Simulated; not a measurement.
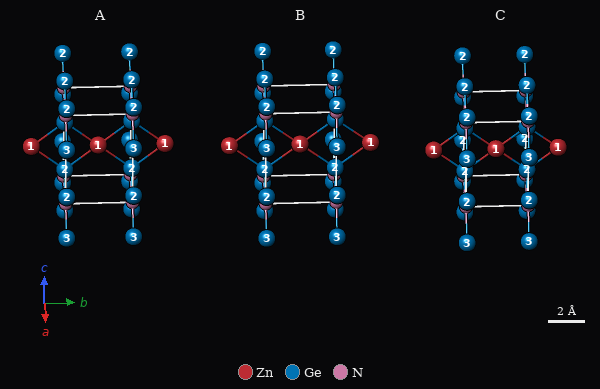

3 geometries from one relaxation of a crystal of ZnGe2N (a generated structure, set up in Pmmm) (coarse preliminary run), in shuffled order. Style: ball-and-stick. Shown: the cell of the calculation, from a free direction.

Method: DFT PBE, scalar-relativistic, plane waves, PAW. (plane-wave cutoff 420 eV; k-point mesh 6 × 6 × 4; occupations gaussian; smearing width 0.1 eV; no spin polarisation; cell and atoms relaxed; force threshold 0.04 eV/Å; at most 70 steps)

Order the frames from highest to lowest energy.

C, A, B. They are steps 0, 2, 10, at +301 meV per atom, +23.8 meV per atom relative to the last. After 7 accepted moves (10 points after the start) the energy has fallen by 301 meV per atom. The largest force component goes from 2.6 to 0.0051 eV/Å. Pressure: 7.02 GPa at the start and −0.02 GPa at the end. The line search rejected the trial step at point 8 of the run, counted from 0. At 2 points the geometry stayed and the basis and grid were re-selected for the new cell (energy shift of 7.0 meV per atom at most each time). The largest moves relative to the cell, 0.088 Å, are those of Ge atoms. Zn and N stay in place. The volume changes by +9.2 %, with a 3.184 → 2.863 Å (−10.1 %), b 3.547 → 4.024 Å (+13.4 %), c 5.747 → 6.150 Å (+7.0 %). Among the contacts that change: Ge–Zn 2.297 → 2.602 Å, Ge–N 2.129 → 2.020 Å. Among the angles between lasting bonds that change: N–Ge–N 96.8° → 90.2°, Ge–N–Ge 83.2° → 89.8°, Ge–N–Ge 96.8° → 90.2°. The space group stays Pmmm (No. 47). The run took 61 s on 1 thread of Arm Neoverse V2 (shared host), peak memory 0.4 GiB.
